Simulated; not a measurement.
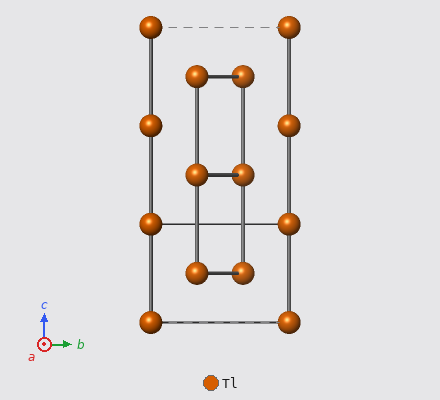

Tl (P6/mmm, No. 191): the end point of a relaxation with the program, DFT, PBEsol, plane waves (420 eV) with PAW, scalar-relativistic; the starting structure was generated, so it need not be a known form of this composition.

```xyz
3
Lattice="5.4495 0.0000 0.0000 -2.7247 4.7194 0.0000 0.0000 0.0000 3.3566" Properties=species:S:1:pos:R:3 pbc="T T T"
Tl    0.0000    0.0000    0.0000
Tl    0.0000    3.1463    1.6783
Tl    2.7247    1.5731    1.6783
```

**What will a Z-contrast image along [100] show? The image is simulated as a sum over atoms of Z^1.6, blurred by a 1.06 Å probe (no channelling). The probe carries 15 % of its weight in a tail 2.5 times as wide. Shot noise was added.**

The columns repeat on a rectangular net of 3.36 × 4.72 Å (plane group p2mm). All columns are alike (Tl). The shortest distance between visible columns is 1.57 Å in projection. Along the beam the structure repeats every 5.45 Å (by the cell; the image doesn't show it).

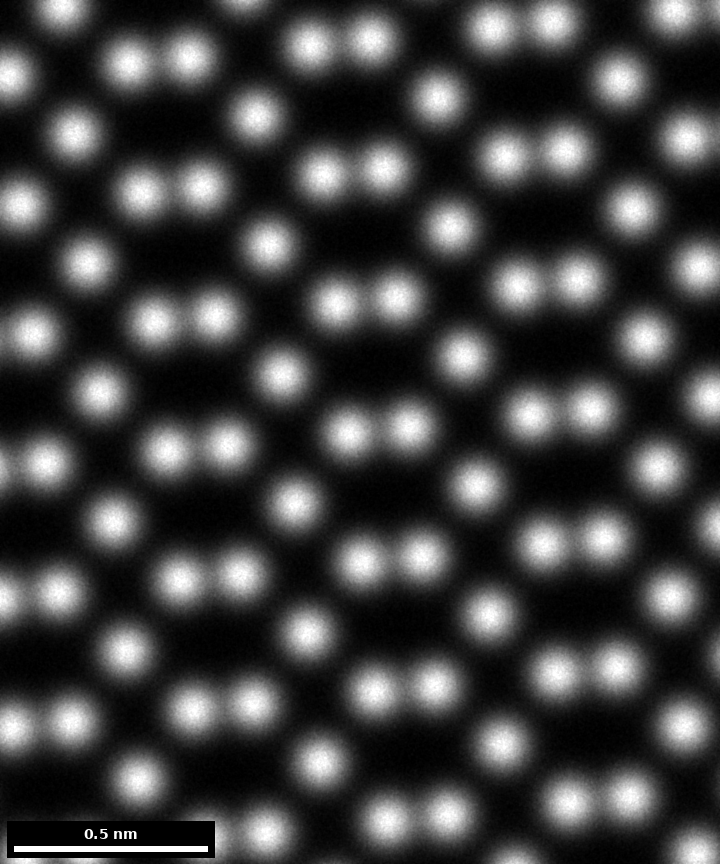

The simulated image.

The PBEsol relaxation behind this (3 atoms in its input) took 7 s on 2 threads of Arm Neoverse V2. The host was shared, so the time is rough. The program was a development build.
